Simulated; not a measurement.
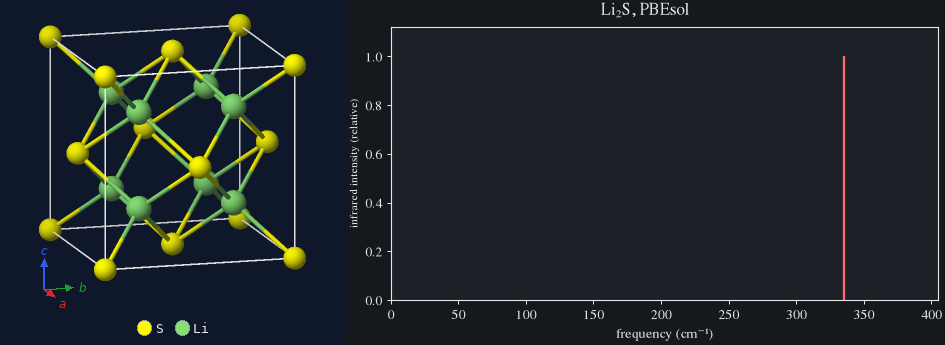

The figure shows the infrared spectrum of the zone-centre phonons for Li₂S, space group Fm-3m (No. 225) (cell built by us, not taken from a database). The spectrum is scaled to its strongest line. These are zero-field (TO) frequencies; inactive modes don't show. The conventional cell is drawn beside the plot.

The given structure:
```xyz
3
Lattice="0.0000 2.8271 2.8271 2.8271 0.0000 2.8271 2.8271 2.8271 0.0000" Properties=species:S:1:pos:R:3 pbc="T T T"
S     0.0000    0.0000    0.0000
Li    1.4136    1.4136    1.4136
Li    4.2407    4.2407    4.2407
```

Calculation: perturbation theory at the zone centre of a relaxed insulator, optical modes (intensities summed over a level), dielectric tensors and Born charges, a negative frequency is imaginary, spin-unpolarised plane waves. Level: PBEsol.

- periodic directions: 3
- potentials: PAW
- wave cutoff: 420 eV
- k mesh: 6×6×6

Which are the strongest infrared lines?

The strongest infrared line is at 335.0 cm⁻¹, the only infrared-active level.

The computed values:

```csv
frequency (cm⁻¹),degeneracy,infrared ((debye/Å)²/amu)
335.0,3,24.9
384.8,3,0
```

Cost: the PBEsol phonon run behind this took 3.4 s (wall time) on 4 threads of Intel Xeon 6975P-C (Granite Rapids), with a peak memory of 0.44 GiB. Launch command: `dft run input.yaml --threads 4 --pin off --max-ram 7372MiB --backend cpu --events-out ev --progress --plain --runs-dir out`. The host was shared with other jobs. The program was a development build.
